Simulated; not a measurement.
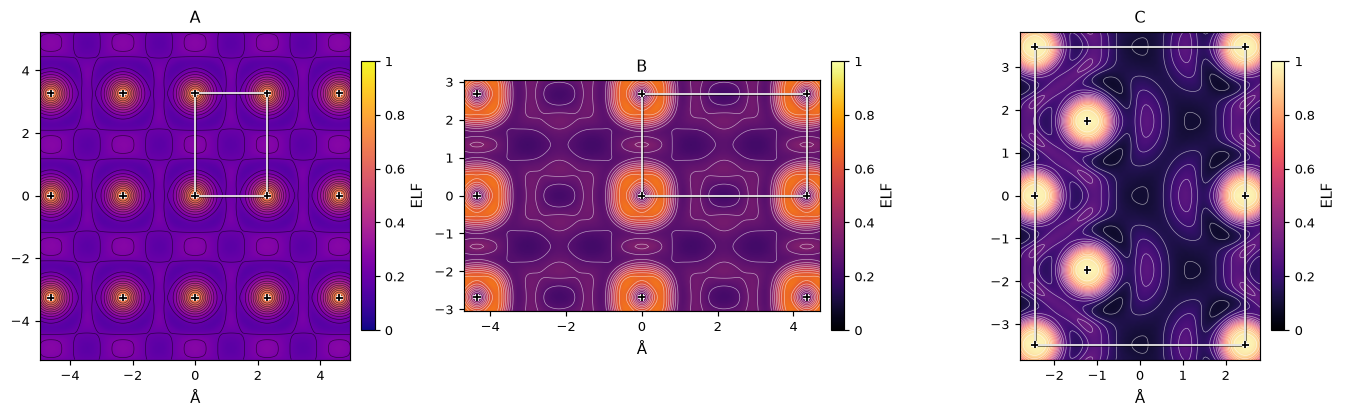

The ELF of 3 systems, each on a plane through atoms (crosses mark nuclei in the plane).

These are results of an electronic-structure code, DFT, r2SCAN, plane waves (500 eV) with PAW, scalar-relativistic, not measurements.

System 1: Ni, the (011) plane of the conventional cell. Space group Pm-3m; set up as Ni, simple cubic; a generated structure, not necessarily the stable one; spin-polarised.

```
CELL_PARAMETERS angstrom
2.30526 0.00000 0.00000
0.00000 2.30526 0.00000
0.00000 0.00000 2.30526
ATOMIC_POSITIONS crystal
Ni 0.00000 0.00000 0.00000
```

System 2: Co, the (011) plane of the conventional cell. Space group Fd-3m; set up as Co, diamond; a generated structure, not necessarily the stable one; changed on purpose from its base cell (volume × 1.04); computed pressure about −5 GPa in this cell; computed without spin polarisation.

System 3: Ir, the (100) plane of the conventional cell. Space group P6/mmm; set up as Ir, omega (AlB2-type); a generated structure, not necessarily the stable one; a base cell at its own volume; computed without spin polarisation.

```yaml
crystal:
  lattice:
    - [4.34857, 0.00000, 0.00000]
    - [-2.17428, 3.76597, 0.00000]
    - [0.00000, 0.00000, 2.68570]
  atoms:
    - { symbol: Ir, position: [0.00000, 0.00000, 0.00000] }
    - { symbol: Ir, position: [0.33333, 0.66667, 0.50000] }
    - { symbol: Ir, position: [0.66667, 0.33333, 0.50000] }
```

> Which map belongs to which system?

Panel A is system 1, Ni: the plane holds Ni. Ni–Ni (2.31 Å): the ELF is about 0.20 at the midpoint; no shared electron pair shows on this line. Panel B is system 3, Ir: the plane holds Ir. Ir–Ir (2.69 Å): the ELF is about 0.35 at the midpoint. Panel C is system 2, Co: the plane holds Co. Co–Co (2.13 Å): the ELF is about 0.30 at the midpoint (no localised pair shows between them).

Timing: 3 timed runs behind this took 14 to 59 s of wall time each, on one thread of Intel Xeon Platinum 8259CL (Skylake/Cascade Lake). Launch command: `dft run input.yaml --threads 1 --pin off --max-ram 3584MiB --backend cpu --events-out ev --progress --plain --runs-dir out`. The hosts were shared, and the program was a development build.
